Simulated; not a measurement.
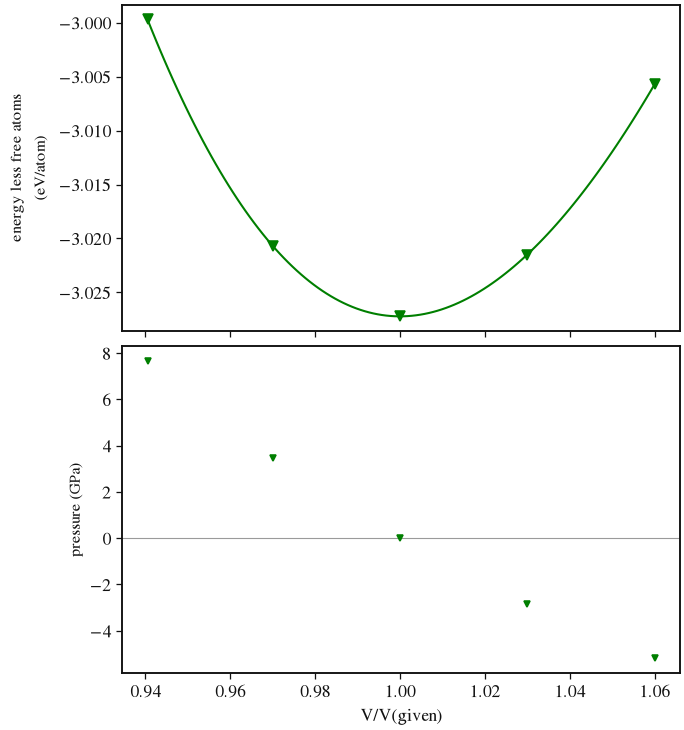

Method: periodic Kohn-Sham DFT of a crystal at fixed atoms, scaled to the stated factor times the given cell; pressure positive in compression, energy less spherical unpolarised free atoms. Level: PBE, no spin-orbit coupling.

method all-electron LAPW; relativity scalar; k mesh 12×12×12; occupations Fermi–Dirac; smearing width 0.08 eV; basis error target 0.25 (meV/atom); nucleus Gaussian.

Cell as given: a = 2.748 Å, b = 2.748 Å, c = 2.748 Å, α = 90.00°, β = 90.00°, γ = 90.00°; 1 atom.

Energy less free atoms and pressure against V/V(given) for Au, space group Pm-3m (No. 221).

V(given) is 20.75 Å³/atom.

A third-order Birch–Murnaghan fit gives V0 = 20.75 Å³/atom, B0 = 105 GPa and B′ = 5.6. The energy less free atoms is −2.9997 eV/atom at V/V(given) 0.941 and −3.0057 eV/atom at 1.060; the lowest computed point is at V/V(given) 1.000 (−3.0272 eV/atom), and no other minimum shows. The pressure falls from 7.7 GPa at V/V(given) 0.941 to −5.2 GPa at 1.060, and changes sign near 1.000.

Limits of the calculation: no spin-orbit coupling on heavy atoms.

Timing: 5 timed runs behind this took 14 to 23 s of wall time each (median 16 s), on one thread of Arm Neoverse V2. Launch command: `dft run input.yaml --threads 1 --pin off --max-ram 2048MiB --backend cpu --events-out ev --progress --plain --runs-dir out`. The hosts were shared, and the program was a development build.
